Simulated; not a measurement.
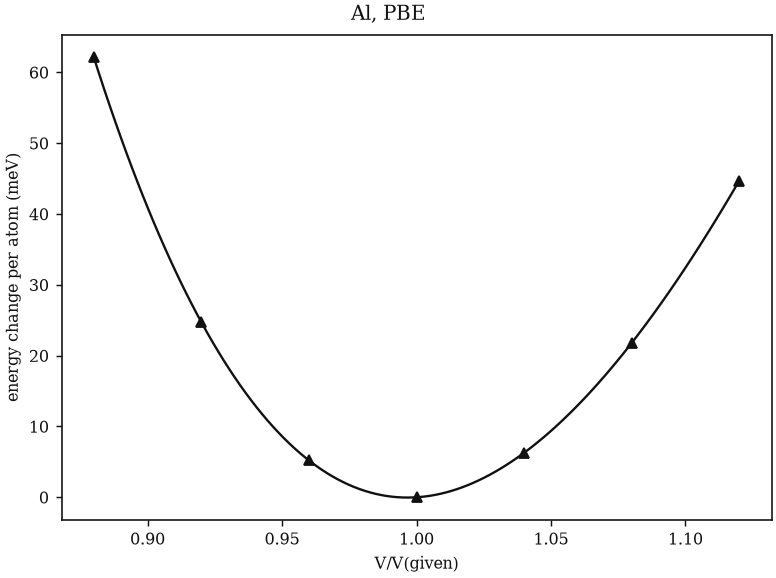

The figure shows the energy change per atom against V/V(given) for Al, space group Im-3m (No. 229).

Structure:
```
CELL_PARAMETERS angstrom
-1.61887 1.61887 1.61887
1.61887 -1.61887 1.61887
1.61887 1.61887 -1.61887
ATOMIC_POSITIONS crystal
Al 0.00000 0.00000 0.00000
```

How it was computed, with an electronic-structure code: plane-wave DFT, scalar-relativistic PAW made under PBE with cores redone for the functional, no dispersion; the given relaxed cell is scaled uniformly, energy at zero smearing counts from the unscaled cell, pressure at the given Fermi-Dirac smearing is positive in compression. Level: PBE, no spin polarisation.

```csv
setting,value
wave cutoff,420 eV
smearing width,0.1 eV
k mesh,15×15×15
```

V(given) is 16.97 Å³/atom.

From this curve and the settings, what does the calculation give for the pressure at the same points?

The pressure falls from 11.35 GPa at V/V(given) 0.88 to −6.12 GPa at 1.12, and changes sign near 1.00.

```csv
V/V(given),pressure (GPa)
0.88,11.35
0.92,6.63
0.96,2.86
1.00,-0.17
1.04,-2.61
1.08,-4.56
1.12,-6.12
```

Timing: 7 timed runs behind this (PBE equation of state) took 1 to 1.7 s of wall time each (median 1.3 s), on one thread of Intel Xeon Platinum 8259CL (Skylake/Cascade Lake). The hosts were shared with other jobs. The program was a development build.
